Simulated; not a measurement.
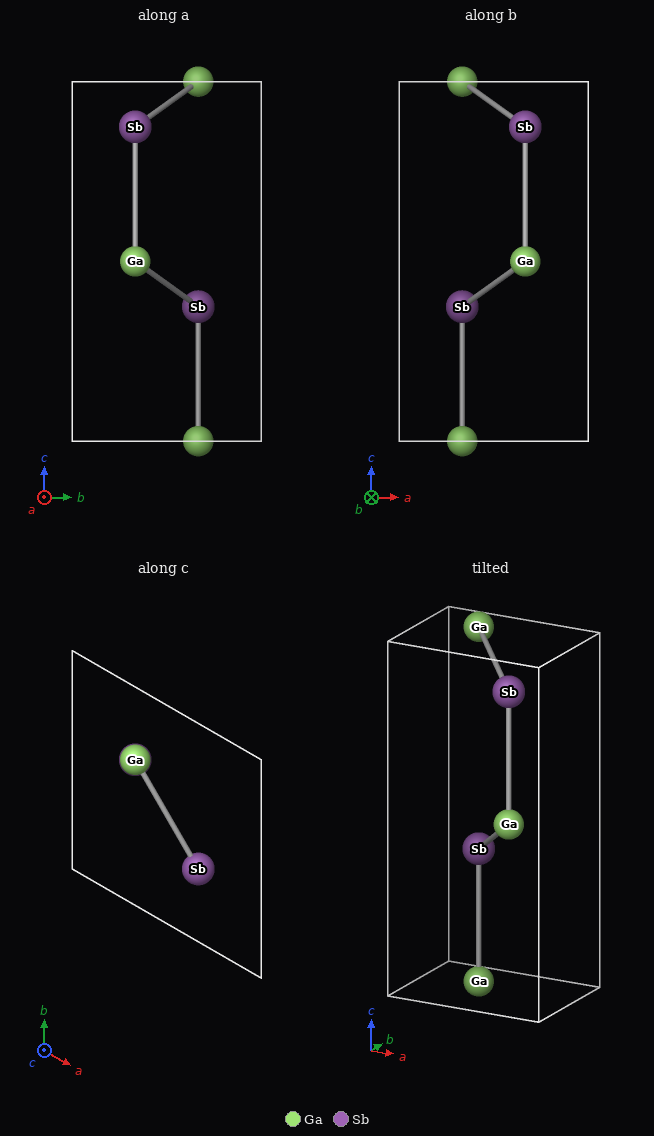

Structure drawing (ball-and-stick), viewed along the a axis, along the b axis, along the c axis and slightly off an axis. One conventional unit cell is framed, with atoms on its boundary repeated.

Lattice parameters: a = 4.3236 Å, b = 4.3236 Å, c = 7.1200 Å, α = 90.000°, β = 90.000°, γ = 120.000°.

### Convert the drawing into a CIF in P1 with every atom of the cell.

```cif
data_structure
_symmetry_space_group_name_H-M 'P 1'
_symmetry_Int_Tables_number 1
_cell_length_a 4.3236
_cell_length_b 4.3236
_cell_length_c 7.1200
_cell_angle_alpha 90.000
_cell_angle_beta 90.000
_cell_angle_gamma 120.000
_cell_volume 115.27
loop_
_atom_site_label
_atom_site_type_symbol
_atom_site_fract_x
_atom_site_fract_y
_atom_site_fract_z
_atom_site_occupancy
Ga1 Ga 0.3333 0.6667 0.0004 1
Ga2 Ga 0.6667 0.3333 0.5004 1
Sb1 Sb 0.3333 0.6667 0.3745 1
Sb2 Sb 0.6667 0.3333 0.8746 1
```

The model was built from a structure type filled with these elements by a generator (whether the compound takes this form wasn't checked). Earlier steps of the study may have refined or changed the cell and positions. It was the input of a calculation with the program.

The r2SCAN single point behind this (4 atoms in its input) took 15 s on 2 threads (processor not recorded). The command was `dft run input.yaml --threads 2 --pin off --max-ram 2211MiB --backend cpu --events-out ev --progress --plain --runs-dir out`. The program was a development build.
